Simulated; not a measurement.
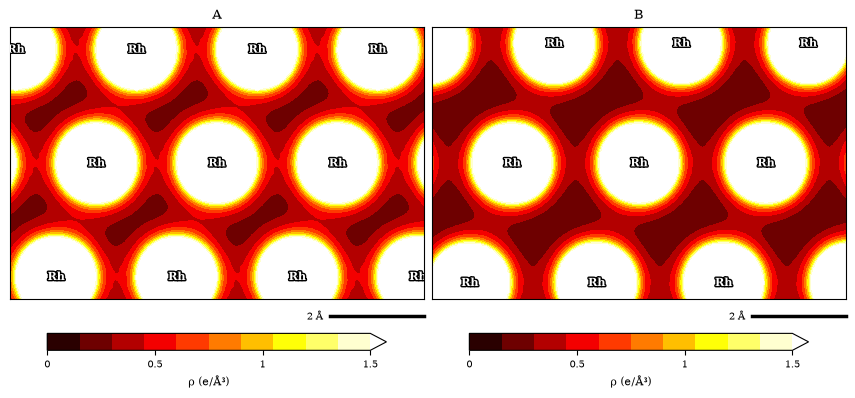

Rh. The valence charge density (pseudo) of two cells that differ in size, on the (011̄) plane of each (indices in the axes of the calculation cell), at one length scale and on one colour scale; one has 13.1 and the other 15.2 Å³ an atom.

Theory: DFT, LDA (PW92), plane waves (420 eV) with PAW, scalar-relativistic.

The larger cell:

```
CELL_PARAMETERS angstrom
-1.56209 1.56209 1.56209
1.56209 -1.56209 1.56209
1.56209 1.56209 -1.56209
ATOMIC_POSITIONS crystal
Rh 0.00000 0.00000 0.00000
```

The smaller cell: a = 2.570 Å, b = 2.570 Å, c = 2.570 Å, α = 109.47°, β = 109.47°, γ = 109.47°.

**Which panel shows the smaller cell, and what does the compression change?**

Panel A is the smaller cell, by 14 % in volume. From the larger cell to the smaller, Rh–Rh goes from 2.71 to 2.57 Å, and the density at its midpoint from 0.34 to 0.46 e/Å³; the pressure goes from −24 to 13 GPa.

Cost: of two timed runs behind this, the shorter took 1.2 s of wall time and the longer 1.7 s, on 2 threads (processor not recorded). The program was a development build.
